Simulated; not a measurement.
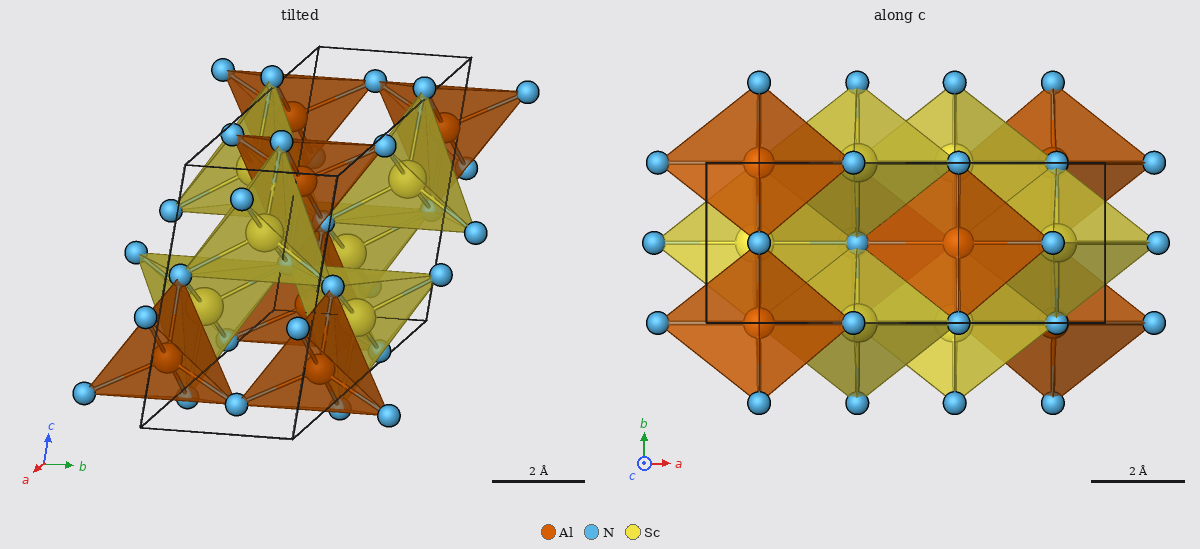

We look at a polyhedral model of the crystal slightly off an axis and along the c axis. One conventional unit cell is outlined, and atoms on its boundary appear in each equivalent place. Some neighbours outside the box are added.

ScAlN$_{2}$, space group C2/m (No. 12), a = 10.560 Å, b = 3.467 Å, c = 6.172 Å, α = 90.00°, β = 125.21°, γ = 90.00°. Origin of the cell: a structure type filled with these elements by a generator (whether the compound takes this form wasn't checked). Earlier steps of the study, as a rule a relaxation of our own, may have changed the cell and positions, so they can lie some per cent off the listed ones. It was run through an electronic-structure code as a DFT input.

This one geometry was computed with an electronic-structure code (DFT, plane waves, PAW) at four levels of theory: PBE, PBE0, r2SCAN and HSE06. It was relaxed beforehand with r2SCAN.

Question: Which level gives the highest pressure at this volume, and what does that say about its equilibrium volume?

Answer: Highest: PBE (3.1 GPa), which points to the largest equilibrium volume. Lowest, with the smallest volume: PBE0 (-1.0 GPa) and HSE06 (-0.9 GPa). Levels within 0.5 GPa of each other can't be told apart.

Question: How does the band gap change with the level of theory?

Answer: PBE: a gap of 1.48 eV, indirect; r2SCAN: a gap of 1.88 eV, indirect; HSE06: a gap of 2.66 eV, indirect; PBE0: a gap of 3.38 eV, indirect.

Question: Collect the results in a table.

Answer:
| level | cutoff (eV) | k-mesh of the run's cell | gap (eV) | pressure (GPa) |
| --- | --- | --- | --- | --- |
| PBE | 420 | 8×8×6 | 1.48 | 3.1 |
| PBE0 | 420 | 4×4×4 | 3.38 | -1.0 |
| r2SCAN | 500 | 8×8×6 | 1.88 | 0.0 |
| HSE06 | 420 | 4×4×4 | 2.66 | -0.9 |

Gaps are taken on the k-mesh or band path of each run.

Wall times with 8 atoms in the input: PBE band structure, 16 s; r2SCAN single point, 28 s; PBE0 single point, 4 min; HSE06 single point, 5.1 min. They ran on 4 threads of Intel Xeon at 2.5 GHz (Skylake/Cascade Lake). Launch command: `dft run input.yaml --threads 4 --pin off --max-ram 6451MiB --backend cpu --events-out ev --progress --plain --runs-dir out`. The times give a sense of scale, and aren't a controlled comparison. The hosts were shared, and the program was a development build.
